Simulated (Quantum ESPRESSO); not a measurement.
**Single-point calculation of PtS (part 1 of 2)**

The run: single-point calculation of PtS (4 atoms in the cell). Method and program: Kohn-Sham DFT of a periodic cell, LDA, DFT+U, GBRV 1.5 LDA, spin-polarised (Quantum ESPRESSO 7.5).

The structure was built on a prototype by a generator; it need not be a known phase.

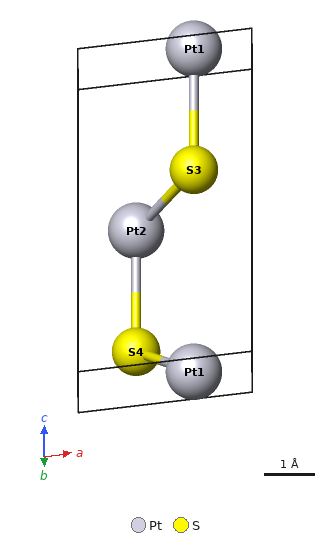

*The structure as given in the input (ball-and-stick view of the cell of the calculation, seen at an oblique angle; atoms are numbered from 1 in the order of the input). An atom can appear more than once, as a periodic image.*

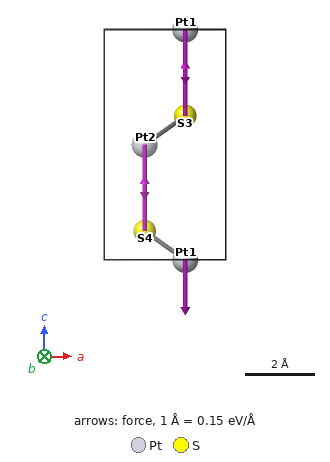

*Forces on the atoms as pink arrows (ball-and-stick view of the cell of the calculation, along the b axis; atoms are numbered from 1 in the order of the input).*

The largest act on Pt1, Pt2 (0.24 eV/Å); S3, S4 (0.24 eV/Å). The geometry is not a stationary point of this energy.

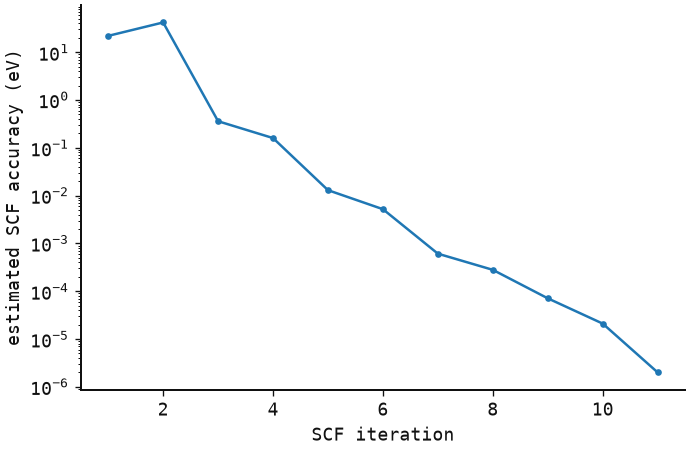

*Convergence of the self-consistent field: estimated SCF accuracy against the iteration.*

The field takes 11 iterations in all.

The input that produced these results follows, with the program's output.

Input:
```
&CONTROL
  calculation = 'scf'
  prefix = 'pwscf'
  outdir = './tmp'
  pseudo_dir = './pseudo'
  tprnfor = .true.
  tstress = .true.
  disk_io = 'nowf'
/
&SYSTEM
  ibrav = 0
  nat = 4
  ntyp = 2
  ecutwfc = 45
  ecutrho = 360
  nbnd = 34
  occupations = 'smearing'
  smearing = 'gaussian'
  degauss = 0.00367493
  nspin = 2
  starting_magnetization(1) = 0.125
  starting_magnetization(2) = 0
/
&ELECTRONS
  conv_thr = 1.6d-07
  electron_maxstep = 100
  mixing_beta = 0.7
  mixing_ndim = 20
/
ATOMIC_SPECIES
Pt   195.0840 pt_lda_v1.4.uspp.F.UPF
S     32.0600 s_lda_v1.4.uspp.F.UPF
CELL_PARAMETERS angstrom
   4.0907346200    0.0000000000    0.0000000000
  -2.0453673100    3.5426801000    0.0000000000
   0.0000000000    0.0000000000    6.6996788200
ATOMIC_POSITIONS crystal
Pt     0.6666666667    0.3333333333    0.0000000000
Pt     0.3333333333    0.6666666667    0.5000000000
S      0.6666666667    0.3333333333    0.6252000000
S      0.3333333333    0.6666666667    0.1252000000
K_POINTS automatic
5 5 3 0 0 0
HUBBARD {ortho-atomic}
U Pt-5d 7.0
```

Run as:
```bash
OMP_NUM_THREADS=1 mpirun -n 2 pw.x -nk 2 -in pw.in > pw.out
```

The program's output:
```
This program is part of the open-source Quantum ESPRESSO suite
     for quantum simulation of materials; please cite
         "P. Giannozzi et al., J. Phys.:Condens. Matter 21 395502 (2009);
         "P. Giannozzi et al., J. Phys.:Condens. Matter 29 465901 (2017);
         "P. Giannozzi et al., J. Chem. Phys. 152 154105 (2020);
          URL
     in publications or presentations arising from this work. More details at

     Message from routine setup:
     using ibrav=0 with symmetry is DISCOURAGED, use correct ibrav instead

     K-points division:     npool     =       2
     Subspace diagonalization in iterative solution of the eigenvalue problem:
     a serial algorithm will be used

     G-vector sticks info
     --------------------
     sticks:   dense  smooth     PW     G-vecs:    dense   smooth      PW
     Sum        1483     745    211                75755    26827    4199

     Using Slab Decomposition

     bravais-lattice index     =            0
     lattice parameter (alat)  =       7.7304  a.u.
     unit-cell volume          =     655.2150 (a.u.)^3
     number of atoms/cell      =            4
     number of atomic types    =            2
     number of electrons       =        44.00
     number of Kohn-Sham states=           34
     kinetic-energy cutoff     =      45.0000  Ry
     charge density cutoff     =     360.0000  Ry
     scf convergence threshold =      1.6E-07
     mixing beta               =       0.7000
     number of iterations used =           20  plain     mixing
     Exchange-correlation=  SLA  PZ   NOGX NOGC
                           (   1   1   0   0   0   0   0)
     Hubbard projectors: ortho-atomic
     Hubbard parameters of DFT+U (Dudarev formulation) in eV:
     U(Pt-5d) =  7.0000

     Internal variables: lda_plus_u =T, lda_plus_u_kind = 0

     Internal variables: orbital_resolved =F, hub_pot_fix =F, apply_U = F

     celldm(1)=   7.730368  celldm(2)=   0.000000  celldm(3)=   0.000000
     celldm(4)=   0.000000  celldm(5)=   0.000000  celldm(6)=   0.000000

     crystal axes: (cart. coord. in units of alat)
               a(1) = (   1.000000   0.000000   0.000000 )
               a(2) = (  -0.500000   0.866025   0.000000 )
               a(3) = (   0.000000   0.000000   1.637769 )

     reciprocal axes: (cart. coord. in units 2 pi/alat)
               b(1) = (  1.000000  0.577350 -0.000000 )
               b(2) = (  0.000000  1.154701  0.000000 )
               b(3) = (  0.000000 -0.000000  0.610587 )

     PseudoPot. # 1 for Pt read from file:
     pt_lda_v1.4.uspp.F.UPF
     Pseudo is Ultrasoft + core correction, Zval = 16.0
     Generated by new atomic code, or converted to UPF format
     Using radial grid of  985 points,  6 beta functions with:
                l(1) =   0
                l(2) =   0
                l(3) =   1
                l(4) =   1
                l(5) =   2
                l(6) =   2
     Q(r) pseudized with  8 coefficients,  rinner =    1.300   1.300   1.300
                                                       1.300   1.300

     PseudoPot. # 2 for S  read from file:
     s_lda_v1.4.uspp.F.UPF
     Pseudo is Ultrasoft + core correction, Zval =  6.0
     Generated by new atomic code, or converted to UPF format
     Using radial grid of  907 points,  6 beta functions with:
                l(1) =   0
                l(2) =   0
                l(3) =   1
                l(4) =   1
                l(5) =   2
                l(6) =   2
     Q(r) pseudized with  8 coefficients,  rinner =    1.300   1.300   1.300
                                                       1.300   1.300

     atomic species   valence    mass     pseudopotential
     Pt               16.00   195.08400     Pt( 1.00)
     S                 6.00    32.06000     S ( 1.00)

     Starting magnetic structure
     atomic species   magnetization
     Pt              0.125
     S               0.000

     12 Sym. Ops. (no inversion) found ( 6 have fractional translation)

   Cartesian axes

     site n.     atom                  positions (alat units)
         1        Pt     tau(   1) = (   0.5000000   0.2886751   0.0000000  )
         2        Pt     tau(   2) = (  -0.0000000   0.5773503   0.8188846  )
         3        S      tau(   3) = (   0.5000000   0.2886751   1.0239333  )
         4        S      tau(   4) = (  -0.0000000   0.5773503   0.2050487  )

     number of k points=    10  Gaussian smearing, width (Ry)=  0.0037
                       cart. coord. in units 2pi/alat
        k(    1) = (   0.0000000   0.0000000   0.0000000), wk =   0.0133333
        k(    2) = (   0.0000000   0.0000000   0.2035289), wk =   0.0266667
        k(    3) = (   0.0000000   0.2309401   0.0000000), wk =   0.0800000
        k(    4) = (   0.0000000   0.2309401   0.2035289), wk =   0.1600000
        k(    5) = (   0.0000000   0.4618802   0.0000000), wk =   0.0800000
        k(    6) = (   0.0000000   0.4618802   0.2035289), wk =   0.1600000
        k(    7) = (   0.2000000   0.3464102   0.0000000), wk =   0.0800000
        k(    8) = (   0.2000000   0.3464102   0.2035289), wk =   0.1600000
        k(    9) = (   0.2000000   0.5773503   0.0000000), wk =   0.0800000
        k(   10) = (   0.2000000   0.5773503   0.2035289), wk =   0.1600000

     Dense  grid:    75755 G-vectors     FFT dimensions: (  48,  48,  80)

     Smooth grid:    26827 G-vectors     FFT dimensions: (  36,  36,  60)

     Check: negative core charge=   -0.000001
     Generating pointlists ...
     new r_m :   0.2527 (alat units)  1.9537 (a.u.) for type    1
     new r_m :   0.2527 (alat units)  1.9537 (a.u.) for type    2

     Initial potential from superposition of free atoms

     starting charge      42.9999, renormalised to      44.0000

     negative rho (up, down):  2.058E-01 1.600E-01

     STARTING HUBBARD OCCUPATIONS:

     =================== HUBBARD OCCUPATIONS ===================
     ------------------------ ATOM    1 ------------------------
     Tr[ns(  1)] (up, down, total) =   5.00000  4.50000  9.50000
     Atomic magnetic moment for atom   1 =   0.50000
     SPIN  1
     eigenvalues:
       1.000  1.000  1.000  1.000  1.000
     eigenvectors (columns):
       1.000  0.000  0.000  0.000  0.000
       0.000  1.000  0.000  0.000  0.000
       0.000  0.000  1.000  0.000  0.000
       0.000  0.000  0.000  1.000  0.000
       0.000  0.000  0.000  0.000  1.000
     occupation matrix ns (before diag.):
       1.000  0.000  0.000  0.000  0.000
       0.000  1.000  0.000  0.000  0.000
       0.000  0.000  1.000  0.000  0.000
       0.000  0.000  0.000  1.000  0.000
       0.000  0.000  0.000  0.000  1.000
     SPIN  2
     eigenvalues:
       0.900  0.900  0.900  0.900  0.900
     eigenvectors (columns):
       1.000  0.000  0.000  0.000  0.000
       0.000  1.000  0.000  0.000  0.000
       0.000  0.000  1.000  0.000  0.000
       0.000  0.000  0.000  1.000  0.000
       0.000  0.000  0.000  0.000  1.000
     occupation matrix ns (before diag.):
       0.900  0.000  0.000  0.000  0.000
       0.000  0.900  0.000  0.000  0.000
       0.000  0.000  0.900  0.000  0.000
       0.000  0.000  0.000  0.900  0.000
       0.000  0.000  0.000  0.000  0.900
     ------------------------ ATOM    2 ------------------------
     Tr[ns(  2)] (up, down, total) =   5.00000  4.50000  9.50000
     Atomic magnetic moment for atom   2 =   0.50000
     SPIN  1
     eigenvalues:
       1.000  1.000  1.000  1.000  1.000
     eigenvectors (columns):
       1.000  0.000  0.000  0.000  0.000
       0.000  1.000  0.000  0.000  0.000
       0.000  0.000  1.000  0.000  0.000
       0.000  0.000  0.000  1.000  0.000
       0.000  0.000  0.000  0.000  1.000
     occupation matrix ns (before diag.):
       1.000  0.000  0.000  0.000  0.000
       0.000  1.000  0.000  0.000  0.000
       0.000  0.000  1.000  0.000  0.000
       0.000  0.000  0.000  1.000  0.000
       0.000  0.000  0.000  0.000  1.000
     SPIN  2
     eigenvalues:
       0.900  0.900  0.900  0.900  0.900
     eigenvectors (columns):
       1.000  0.000  0.000  0.000  0.000
       0.000  1.000  0.000  0.000  0.000
       0.000  0.000  1.000  0.000  0.000
       0.000  0.000  0.000  1.000  0.000
       0.000  0.000  0.000  0.000  1.000
     occupation matrix ns (before diag.):
       0.900  0.000  0.000  0.000  0.000
       0.000  0.900  0.000  0.000  0.000
       0.000  0.000  0.900  0.000  0.000
       0.000  0.000  0.000  0.900  0.000
       0.000  0.000  0.000  0.000  0.900

     Number of occupied Hubbard levels =   19.0000

     Atomic wfc used for Hubbard projectors are orthogonalized

     Starting wfcs are   32 randomized atomic wfcs +    2 random wfcs

     Self-consistent Calculation

     iteration #  1     ecut=    45.00 Ry     beta= 0.70
     Davidson diagonalization with overlap
     ethr =  1.00E-02,  avg # of iterations =  4.7

     =================== HUBBARD OCCUPATIONS ===================
     ------------------------ ATOM    1 ------------------------
     Tr[ns(  1)] (up, down, total) =   4.63993  3.83194  8.47187
     Atomic magnetic moment for atom   1 =   0.80799
     SPIN  1
     eigenvalues:
       0.901  0.901  0.910  0.964  0.964
     eigenvectors (columns):
       0.000  0.000  1.000 -0.000 -0.000
       0.199  0.569 -0.000 -0.672  0.431
       0.569 -0.199 -0.000 -0.431 -0.672
      -0.754  0.263  0.000 -0.325 -0.507
      -0.263 -0.754  0.000 -0.507  0.325
     occupation matrix ns (before diag.):
       0.910  0.000  0.000  0.000  0.000
       0.000  0.941  0.000 -0.000  0.031
       0.000  0.000  0.941  0.031  0.000
       0.000 -0.000  0.031  0.924 -0.000
       0.000  0.031  0.000 -0.000  0.924
     SPIN  2
     eigenvalues:
       0.677  0.677  0.711  0.883  0.883
     eigenvectors (columns):
      -0.000  0.000  1.000 -0.000  0.000
      -0.193  0.494 -0.000 -0.791 -0.306
      -0.494 -0.193 -0.000 -0.306  0.791
       0.790  0.309  0.000 -0.191  0.495
       0.309 -0.790  0.000 -0.495 -0.191
     occupation matrix ns (before diag.):
       0.711  0.000  0.000  0.000  0.000
       0.000  0.825  0.000 -0.000  0.092
       0.000  0.000  0.825  0.092  0.000
       0.000 -0.000  0.092  0.735 -0.000
       0.000  0.092  0.000 -0.000  0.735
     ------------------------ ATOM    2 ------------------------
     Tr[ns(  2)] (up, down, total) =   4.63993  3.83194  8.47187
     Atomic magnetic moment for atom   2 =   0.80799
     SPIN  1
     eigenvalues:
       0.901  0.901  0.910  0.964  0.964
     eigenvectors (columns):
      -0.000  0.000 -1.000  0.000  0.000
       0.367  0.478 -0.000 -0.084 -0.794
       0.478 -0.367 -0.000 -0.794  0.084
       0.633 -0.486 -0.000  0.599 -0.064
       0.486  0.633 -0.000  0.064  0.599
     occupation matrix ns (before diag.):
       0.910  0.000  0.000  0.000  0.000
       0.000  0.941  0.000 -0.000 -0.031
       0.000  0.000  0.941 -0.031  0.000
       0.000 -0.000 -0.031  0.924 -0.000
       0.000 -0.031  0.000 -0.000  0.924
     SPIN  2
     eigenvalues:
       0.677  0.677  0.711  0.883  0.883
     eigenvectors (columns):
      -0.000  0.000 -1.000  0.000  0.000
       0.305  0.434 -0.000  0.268 -0.805
       0.434 -0.305 -0.000 -0.805 -0.268
       0.694 -0.488 -0.000  0.503  0.167
       0.488  0.694 -0.000 -0.167  0.503
     occupation matrix ns (before diag.):
       0.711  0.000  0.000  0.000  0.000
       0.000  0.825  0.000 -0.000 -0.092
       0.000  0.000  0.825 -0.092  0.000
       0.000 -0.000 -0.092  0.735 -0.000
       0.000 -0.092  0.000 -0.000  0.735

     Number of occupied Hubbard levels =   16.9437

     negative rho (up, down):  1.795E-01 1.584E-01

     total energy              =    -468.35840779 Ry
     estimated scf accuracy    <       1.61174647 Ry

     total magnetization       =     2.19 Bohr mag/cell
     absolute magnetization    =     2.23 Bohr mag/cell

     iteration #  2     ecut=    45.00 Ry     beta= 0.70
     Davidson diagonalization with overlap
     ethr =  3.66E-03,  avg # of iterations =  2.0

     negative rho (up, down):  1.814E-01 1.659E-01

     total energy              =    -468.69496667 Ry
     estimated scf accuracy    <       3.05271790 Ry

     total magnetization       =     0.22 Bohr mag/cell
     absolute magnetization    =     0.29 Bohr mag/cell

     iteration #  3     ecut=    45.00 Ry     beta= 0.70
     Davidson diagonalization with overlap
     ethr =  3.66E-03,  avg # of iterations =  2.0

     negative rho (up, down):  1.787E-01 1.689E-01

     total energy              =    -469.18771731 Ry
     estimated scf accuracy    <       0.02634108 Ry

     total magnetization       =     1.13 Bohr mag/cell
     absolute magnetization    =     1.14 Bohr mag/cell

     iteration #  4     ecut=    45.00 Ry     beta= 0.70
     Davidson diagonalization with overlap
     ethr =  5.99E-05,  avg # of iterations =  5.4

     negative rho (up, down):  1.749E-01 1.726E-01

     total energy              =    -469.20295796 Ry
     estimated scf accuracy    <       0.01202826 Ry

     total magnetization       =     0.73 Bohr mag/cell
     absolute magnetization    =     0.74 Bohr mag/cell

     iteration #  5     ecut=    45.00 Ry     beta= 0.70
     Davidson diagonalization with overlap
     ethr =  2.73E-05,  avg # of iterations =  2.1

     negative rho (up, down):  1.748E-01 1.728E-01

     total energy              =    -469.20722411 Ry
     estimated scf accuracy    <       0.00093835 Ry

     total magnetization       =     0.46 Bohr mag/cell
     absolute magnetization    =     0.47 Bohr mag/cell

     iteration #  6     ecut=    45.00 Ry     beta= 0.70
     Davidson diagonalization with overlap
     ethr =  2.13E-06,  avg # of iterations =  7.1

     negative rho (up, down):  1.742E-01 1.736E-01
```

Cost: the LDA+U single point behind this (4 atoms in its input) took 34 s of wall time on 2 MPI ranks of Arm Neoverse V2. The host was shared with other jobs.
